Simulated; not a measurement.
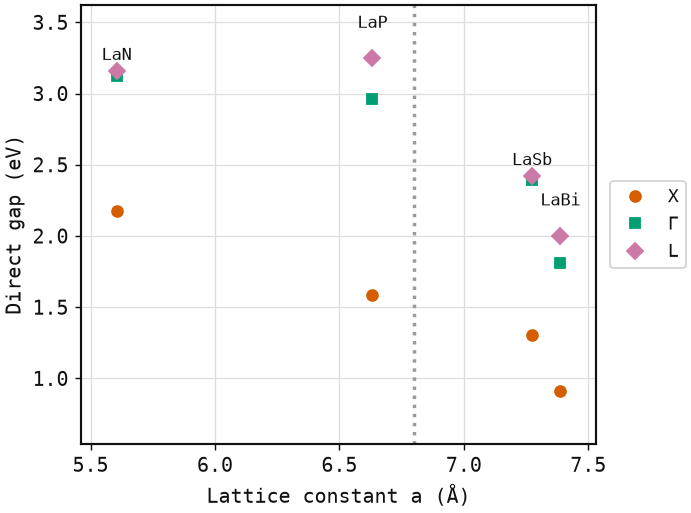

Direct gap at each named k point, for five zincblende crystals against the lattice constant, each in a cell relaxed with r2SCAN. All by the program with PBE, with spin-orbit coupling, no moments; potentials: built-in PAW set.

| compound | a (Å) | k mesh | X (eV) | Γ (eV) | L (eV) | smallest gap found (eV) |
| --- | --- | --- | --- | --- | --- | --- |
| LaN | 5.605 | 8×8×8 | 2.17 | 3.12 | 3.16 | 1.09 |
| LaP | 6.633 | 6×6×6 | 1.59 | 2.96 | 3.25 | 1.44 |
| LaSb | 7.274 | 6×6×6 | 1.30 | 2.39 | 2.42 | 1.22 |
| LaBi | 7.388 | 6×6×6 | 0.91 | 1.81 | 2.00 | 0.84 |

Question: LaAs (a = 6.800 Å, dotted line) is left out. Estimate its value at Γ.

Answer: A straight line through the other values at Γ gives 2.52 eV. The run gives 1.54 eV at X, 2.65 eV at Γ and 2.99 eV at L, so the line is within 0.13 eV, though it misses the compounds that it was fitted to by up to 0.35 eV.

Question: How does the value at Γ change from N to Bi?

Answer: LaN 3.12, LaP 2.96, LaAs 2.65, LaSb 2.39 and LaBi 1.81 eV: it falls at each step to the heavier element.

Semilocal functionals put the empty 4f levels of La too low. LDA, GGA and most meta-GGA functionals understate gaps. The usual form of LaN is rocksalt. The usual form of LaP is rocksalt. The usual form of LaAs is rocksalt. The usual form of LaSb is rocksalt. The usual form of LaBi is rocksalt. In LaN, LaP, LaAs, LaSb and LaBi the smallest gap is indirect or lies off these points.

Run times: 5 timed runs behind this (inputs of 2 atoms) needed 6.2 to 12 s of wall time each (median 8.6 s), on 2 threads of Arm Neoverse V1 or Arm Neoverse V2 (where recorded). Launch command of the longest: `dft run input.yaml --threads 2 --pin off --max-ram 2211MiB --backend cpu --events-out ev --progress --plain --runs-dir out`. Some hosts were shared, so the times are rough. The program was a development build.
